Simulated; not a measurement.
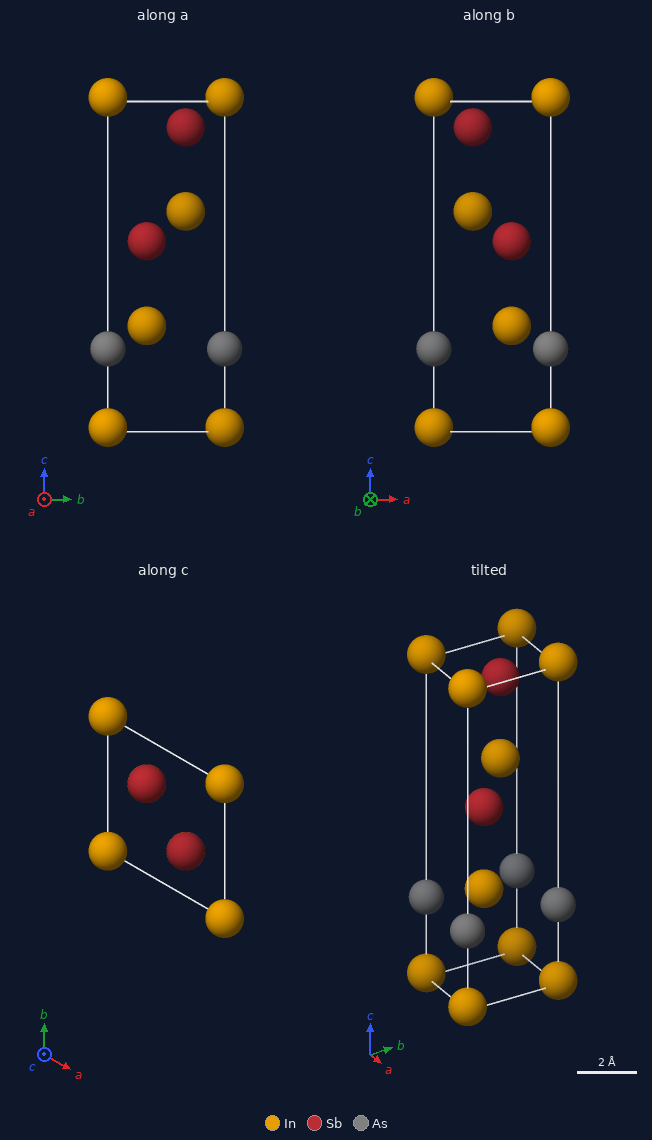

We look at a spheres-only model of the crystal along the a axis, along the b axis, along the c axis and slightly off an axis. The lines enclose the conventional unit cell; boundary atoms appear with their images.

Lattice parameters: a = 4.591 Å, b = 4.591 Å, c = 11.245 Å, α = 90.00°, β = 90.00°, γ = 120.00°. Put a along x and b in the xy plane.

> Transcribe the picture into a POSCAR file, with free fractional coordinates to two decimals.

```
In Sb As
1.0
     4.591    0.000    0.000
    -2.296    3.976    0.000
     0.000    0.000   11.245
In Sb As
3 2 1
Direct
  0.00 0.00 0.01
  0.3333 0.6667 0.67
  0.6667 0.3333 0.32
  0.3333 0.6667 0.92
  0.6667 0.3333 0.58
  0.00 0.00 0.25
```

The model was built from a structure type filled with these elements by a generator (whether the compound takes this form wasn't checked). It was relaxed with the program, DFT PBE, scalar-relativistic, plane waves, PAW.

Time and hardware: the PBE cell relaxation behind this (6 atoms in its input) took 6.7 min (wall time) on one thread of Arm Neoverse V1, with a peak memory of 0.8 GiB. The host was shared with other jobs. The program was a development build.
